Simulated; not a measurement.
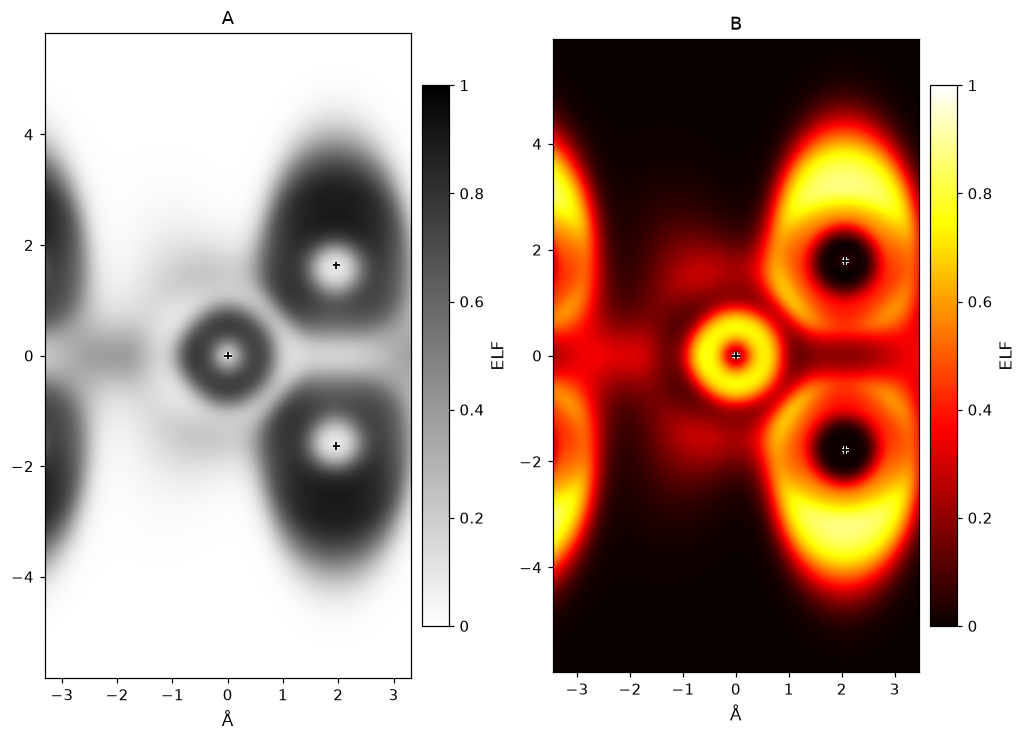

The ELF of 2 systems, each on a plane through atoms (crosses mark nuclei in the plane).

Method: DFT, PBE, plane waves, PAW.

System 1: Te$_{2}$Mo (slab), the (110) plane of the calculation cell, a cut from vacuum to vacuum. Started from the 2H monolayer prototype, which need not be the ambient phase; changed on purpose from its base cell (uniaxial x strain +1.0%); computed without spin polarisation.

```
CELL_PARAMETERS angstrom
3.59697 0.00000 0.00000
-1.79849 3.08423 0.00000
0.00000 0.00000 31.53418
ATOMIC_POSITIONS crystal
Mo 0.33289 0.66578 0.28540
Te 0.66689 0.33378 0.34194
Te 0.66689 0.33378 0.22887
```

System 2: MoSe$_{2}$ (slab), the (110) plane of the calculation cell, a cut from vacuum to vacuum. Started from the 2H monolayer prototype, which need not be the ambient phase; changed on purpose from its base cell (uniaxial x strain +4.0%); computed without spin polarisation.

```
Mo Se
1.0
     3.45168    0.00000    0.00000
    -1.72584    2.87427    0.00000
     0.00000    0.00000   30.97772
Mo Se
1 2
Direct
  0.33175 0.66351 0.29053
  0.66746 0.33491 0.34320
  0.66746 0.33491 0.23786
```

Which map belongs to which system?

Answer. Panel A is system 2, MoSe$_{2}$: the plane holds Mo and Se. Mo–Se (2.56 Å): the ELF is about 0.50 at the midpoint. Panel B is system 1, Te$_{2}$Mo: the plane holds Mo and Te. Te–Mo (2.73 Å): the ELF peaks at about 0.65 in the valence shell of Te, 1.2 Å from its nucleus, and is about 0.55 at the midpoint.

Of two timed runs behind this (PBE single point; inputs of 3 atoms), the shorter needed 15 s of wall time and the longer 17 s, on 2 threads of AMD EPYC 7R13 (Zen 3). Launch command: `dft run input.yaml --threads 2 --pin off --max-ram 18432MiB --backend cpu --events-out ev --progress --plain --runs-dir out`. The hosts were shared, and the program was a development build.
